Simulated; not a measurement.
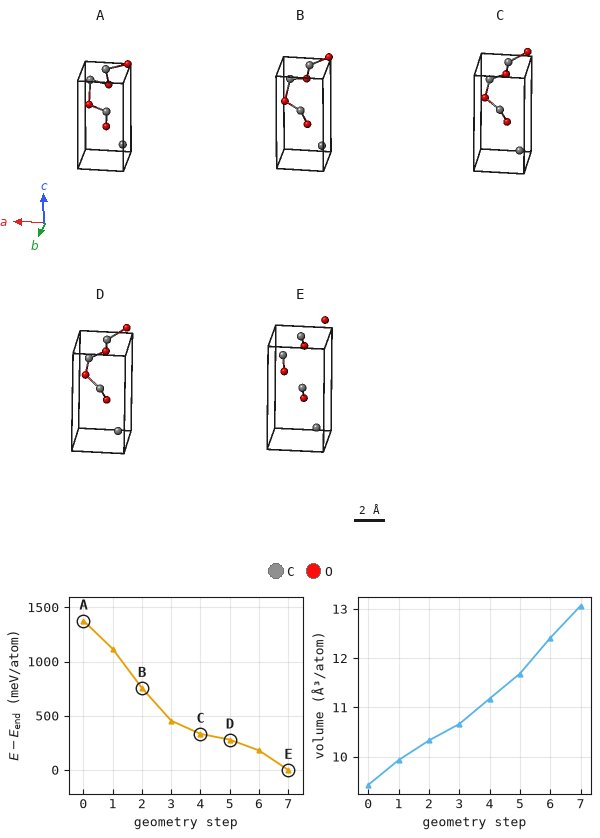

Frames of a relaxation of a crystal of CO (built on the litharge_129 type) (coarse preliminary run), marked on the history of the run. Style: ball-and-stick. Shown: the cell of the calculation, from a free direction.

The calculation used DFT PBE, scalar-relativistic, plane waves, PAW. (plane-wave cutoff 420 eV; k-point mesh 8 × 6 × 4; occupations gaussian; smearing width 0.1 eV; no spin polarisation; cell and atoms relaxed; force threshold 0.015 eV/Å; at most 120 steps)

Q: Describe the path.

A: The run was cut off at its time limit before the relaxation converged, so the last structure is only a point on the way. The largest move relative to the cell is that of an O atom, 0.66 Å roughly along [1 −2 1]. By element the largest moves are O 0.66 Å, C 0.63 Å. The volume changes by +38.6 %, with a 3.158 → 3.898 Å (+23.4 %), b 3.747 → 3.643 Å (−2.8 %), c 6.380 → 7.401 Å (+16.0 %), α 91.5° → 95.9°, β 89.8° → 90.6°, γ 91.6° → 90.8°. Some distances before and after: C–O 1.751 → 2.835 Å, C–O 1.873 → 2.874 Å, C–O 1.964 → 2.934 Å, C–O 1.848 → 2.745 Å. New near contacts form: C–O (1.86 → 1.14 Å). The space group stays P1 (No. 1). Over 7 geometry steps the energy falls by 1377 meV per atom. Largest force component: 4.6 eV/Å at the start, 3.8 eV/Å at the end. The pressure goes from 3.99 to 5.07 GPa. From step 0 to 2: a C atom moves most (0.39 Å), volume +9.6 %, energy −621 meV per atom. From step 2 to 4: a C atom moves most (0.30 Å), volume +8.2 %, energy −423 meV per atom. From step 4 to 5: an O atom moves most (0.16 Å), volume +4.6 %, energy −53.1 meV per atom. From step 5 to 7: a C atom moves most (0.41 Å), volume +11.8 %, energy −280 meV per atom.

Run time: the PBE cell relaxation behind this (8 atoms in its input) was stopped at its time limit after 4.7 min of wall time on one thread of Arm Neoverse V1, with a peak memory of 0.42 GiB. The command was `dft run input.yaml --threads 1 --pin off --max-ram 2560MiB --backend cpu --events-out ev --progress --plain --runs-dir out`. The host was shared with other jobs. The program was a development build.
